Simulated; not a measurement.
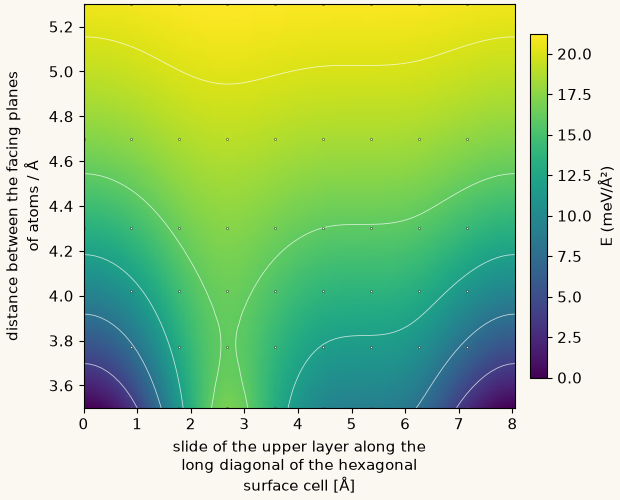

A bilayer of two InSb sheets of the honeycomb type (4 atoms in the cell). The upper layer of a bilayer is slid along a line and lifted, both layers rigid. The first coordinate is: slide of the upper layer along the long diagonal of the hexagonal surface cell, from Sb4 above In1; the second: distance between the facing planes of atoms. The grid has 9 × 6 points. Points are written as (first, second). Energies are in meV/Å², from the lowest grid point. Method: DFT PBE+D3(BJ), scalar-relativistic, plane waves, PAW. Settings: cutoff 420 eV, k-mesh 6×6×1, gaussian smearing 0.05 eV, no spin polarisation.

In the figure: a smooth colour map with a few white contour lines, dots at the grid points. Between grid points the surface is interpolated.

The lowest grid point is at (0.00 Å, 3.50 Å). It lies at the edge of the scanned range, so the true minimum may lie outside. The highest grid point, (2.68 Å, 5.30 Å), lies 21.2 meV/Å² above the lowest.

The upper layer is now turned by 180 degrees about the normal; all else is set up alike.

Q: What does this change do to the map?

A: The lowest place stays at (0.00 Å, 3.50 Å). The span from the lowest to the highest grid point shrinks from 21.2 to 16.5 meV/Å².

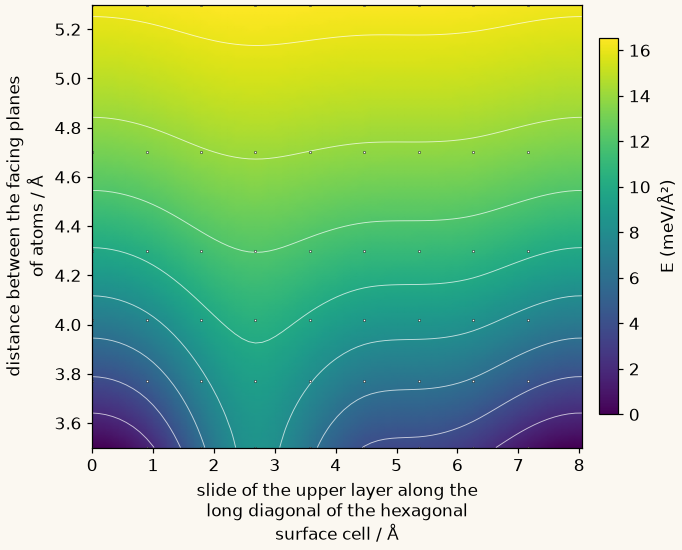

The map after the change, on a colour scale of its own. Drawn: a smooth colour map with a few white contour lines, dots at the grid points. Between grid points the surface is interpolated.

PAW datasets: the set soft_1.

Of two timed runs behind this (inputs of 4 atoms), the shorter needed 6.6 min of wall time and the longer 14 min, on one thread of Arm Neoverse V1 or Intel Xeon Platinum 8559C (Emerald Rapids). Launch command: `dft run input.yaml --threads 1 --pin off --max-ram 3072MiB --backend cpu --events-out ev --progress --plain --runs-dir out`. The hosts were shared, and the program was a development build.
